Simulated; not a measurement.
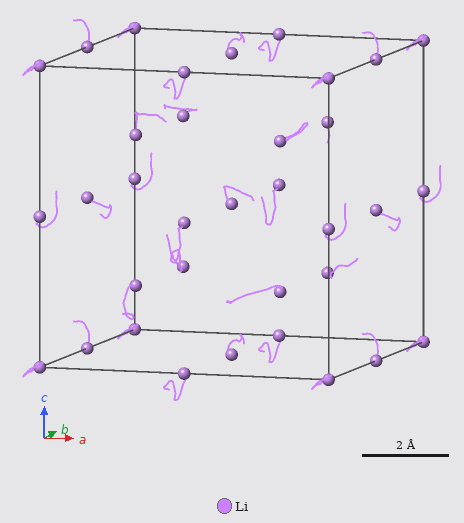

Molecular dynamics of a 16-atom cell of Li, 100 fs long. The cell was cut from the bcc crystal. Lines trace each atom's path, in the colour of its element; spheres stand at the starting positions. Seen slightly off an axis in the simulation cell.

These are results of DFT PBE, scalar-relativistic, plane waves, PAW, not measurements. Settings: plane-wave cutoff 420 eV; k-point mesh 3 × 3 × 3; Fermi-Dirac smearing 0.11 eV; volume 1.05 times that of the reference cell; Langevin thermostat (NVT); set temperature 1300 K; time step 1 fs; friction 0.02 per fs.

The input:
```yaml
crystal:
  lattice:
    - [7.094447, 0.0, 0.0]
    - [0.0, 7.094447, 0.0]
    - [0.0, 0.0, 7.094447]
  atoms:
    - { symbol: Li, position: [0.0, 0.0, 0.0] }
    - { symbol: Li, position: [0.5, 0.0, 0.0] }
    - { symbol: Li, position: [0.0, 0.5, 0.0] }
    - { symbol: Li, position: [0.0, 0.0, 0.5] }
    - { symbol: Li, position: [0.25, 0.25, 0.25] }
    - { symbol: Li, position: [0.5, 0.5, 0.0] }
    - { symbol: Li, position: [0.5, 0.0, 0.5] }
    - { symbol: Li, position: [0.75, 0.25, 0.25] }
    - { symbol: Li, position: [0.0, 0.5, 0.5] }
    - { symbol: Li, position: [0.25, 0.75, 0.25] }
    - { symbol: Li, position: [0.25, 0.25, 0.75] }
    - { symbol: Li, position: [0.5, 0.5, 0.5] }
    - { symbol: Li, position: [0.75, 0.75, 0.25] }
    - { symbol: Li, position: [0.75, 0.25, 0.75] }
    - { symbol: Li, position: [0.25, 0.75, 0.75] }
    - { symbol: Li, position: [0.75, 0.75, 0.75] }
basis:
  ecutwfc: 420.0
kpoints:
  mp_grid: { grid: [3, 3, 3] }
hamiltonian:
  xc: pbe
scf:
  occupations: { method: fermi_dirac, width: 0.11 }
  lower_state_search: "off"
md:
  timestep: 1
  n_steps: 100
  ensemble: nvt_langevin
  temperature: 1300.0
  initial_velocities: maxwell_boltzmann
  seed: 312588
  friction: 0.02
```

Command:
```bash
dft run input.yaml --threads 1 --pin off --max-ram 3072MiB --backend cpu --events-out ev --progress --plain --runs-dir out
```

### How do the atoms move?

Root-mean-square distances from the starting positions over the second half, with the common drift of all atoms taken out: Li 0.69 Å. The run lasts only 100 fs, too short to tell vibration from diffusion. Over the second half the temperature averages 1264 K (spread ±153 K). The potential energy in the second half lies on average 162 meV per atom above the first frame.

The run took 18 min on 1 thread of Arm Neoverse V1, on a shared host, peak memory 0.57 GiB.
